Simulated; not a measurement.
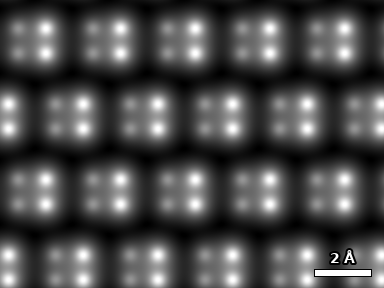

Map of the projected electrostatic potential of a crystal. Computed as the sum of neutral-atom potentials (tabulated electron scattering factors, B = 0.5 Å²) projected along the beam and smoothed by 0.25 Å; brighter is more positive. The display is stretched by a gamma of 0.7; percentages refer to the linear signal.

Q: Give the net of the columns and its spacings.

A: The pattern repeats on a centred rectangular net of 2.7 × 5.5 Å.

Q: Which plane group does this projection have?

A: cm: mirror lines alternating with glide lines on a centred net, no rotation.

Q: How many columns does the smallest repeating cell hold, and how many levels of brightness?

A: 4 columns in the primitive cell of 7.5 Å², with 2 levels of brightness (about 100, 45 % of the brightest, counted from the darkest point).

The crystal is BP (P6_3mc, No. 186) seen along [101]. Structure used: the end point of a relaxation with DFT PBEsol, scalar-relativistic, plane waves, PAW; the starting structure was generated, so it need not be a known form of this composition.

Timing: the PBEsol cell relaxation behind this (4 atoms in its input) took 19 s on one thread of Intel Xeon Platinum 8488C (Sapphire Rapids), with a peak memory of 0.41 GiB. The host was shared, so the time is rough. The program was a development build.
